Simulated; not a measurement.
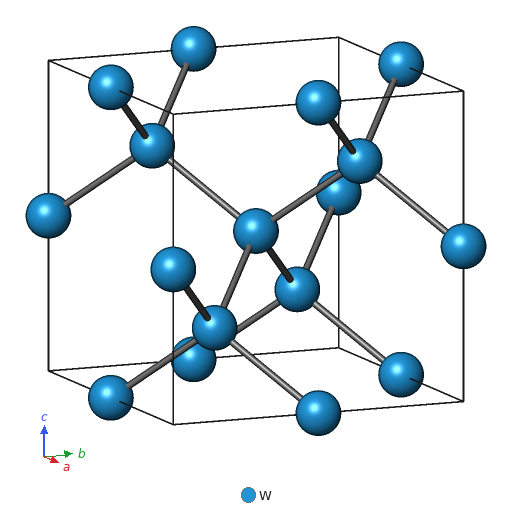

System: W, space group Fd-3m (No. 227). The picture shows the conventional cell.

Structure:
```cif
data_structure
_symmetry_space_group_name_H-M 'P 1'
_symmetry_Int_Tables_number 1
_cell_length_a 4.0953
_cell_length_b 4.0953
_cell_length_c 4.0953
_cell_angle_alpha 60.000
_cell_angle_beta 60.000
_cell_angle_gamma 60.000
_cell_volume 48.57
loop_
_atom_site_label
_atom_site_type_symbol
_atom_site_fract_x
_atom_site_fract_y
_atom_site_fract_z
_atom_site_occupancy
W1 W 0.12500 0.12500 0.12500 1
W2 W 0.87500 0.87500 0.87500 1
```

How it was computed, with an electronic-structure code: plane-wave DFT, scalar-relativistic PAW made under PBE with cores redone for the functional, no dispersion; the given relaxed cell is scaled uniformly, energy at zero smearing counts from the unscaled cell, pressure at the given Fermi-Dirac smearing is positive in compression. Level: r2SCAN, no spin polarisation.

wave cutoff 500 eV; smearing width 0.1 eV; k mesh 11×11×11.

V(given) is 24.28 Å³/atom.

Predict the energy change per atom and pressure against V/V(given). The V/V(given) takes the values 0.88, 0.92, 0.96, 1.00, 1.04, 1.08, 1.12.

A third-order Birch–Murnaghan fit gives V0 = 24.26 Å³/atom, B0 = 125 GPa and B′ = 3.7. The energy change per atom is 164 meV at V/V(given) 0.88 and 116 meV at 1.12; the lowest computed point is at V/V(given) 1.00 (0 meV). The pressure falls from 20.27 GPa at V/V(given) 0.88 to −11.44 GPa at 1.12, and changes sign near 1.00.

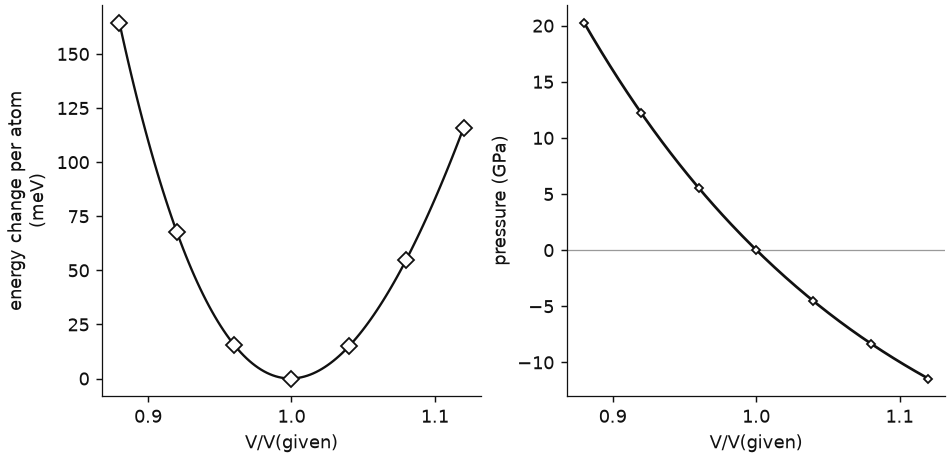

Cost: 7 timed runs behind this (r2SCAN equation of state; inputs of 2 atoms) needed 7 to 15 s of wall time each (median 8.5 s), on one thread of Intel Xeon Platinum 8259CL (Skylake/Cascade Lake). Launch command: `dft run input.yaml --threads 1 --pin off --max-ram 3584MiB --backend cpu --events-out ev --progress --plain --runs-dir out`. The hosts were shared, and the program was a development build.
